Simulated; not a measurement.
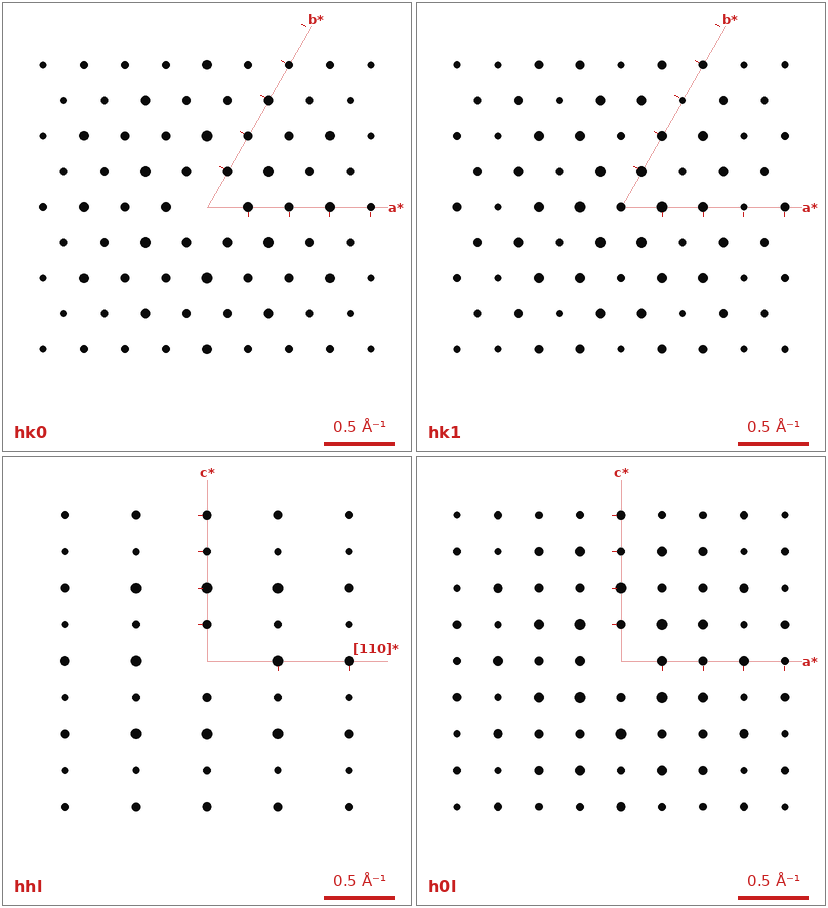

Four undistorted layers of reciprocal space, calculated for a single crystal (X-rays, kinematic |F|², B = 0.5 Å²). Tick marks count the reciprocal lattice steps of the conventional cell along each axis.

The compound is ThAs. Structure: coordinates from a relaxation at fixed volume with DFT LDA, scalar-relativistic, plane waves, PAW; the starting structure was generated, so it need not be a known form of this composition.

> Read the reciprocal cell and give the direct cell.

a* = 0.294, b* = 0.294, c* = 0.262 Å⁻¹, γ* = 60°; the cell is hexagonal with a = 3.92 Å, c = 3.82 Å (hexagonal axes).

> Which reflection conditions do the layers show?

Reflections are present only under these conditions. hkl: no condition; hk0: no condition; h0l: no condition; hhl: no condition; 00l: no condition. The lattice is primitive (P).

> Which space groups fit?

The intensities have Laue symmetry 6/mmm (the hk0 layer shows 6mm, hk1 shows 6mm). With these conditions the candidates are P622 (No. 177), P6mm (No. 183), P-6m2 (No. 187), P-62m (No. 189), P6/mmm (No. 191). Diffraction geometry alone does not choose among them; the structure has P-6m2.

Time and hardware: the LDA fixed-volume relaxation behind this (2 atoms in its input) took 13 s on 4 threads (processor not recorded). The program was a development build.
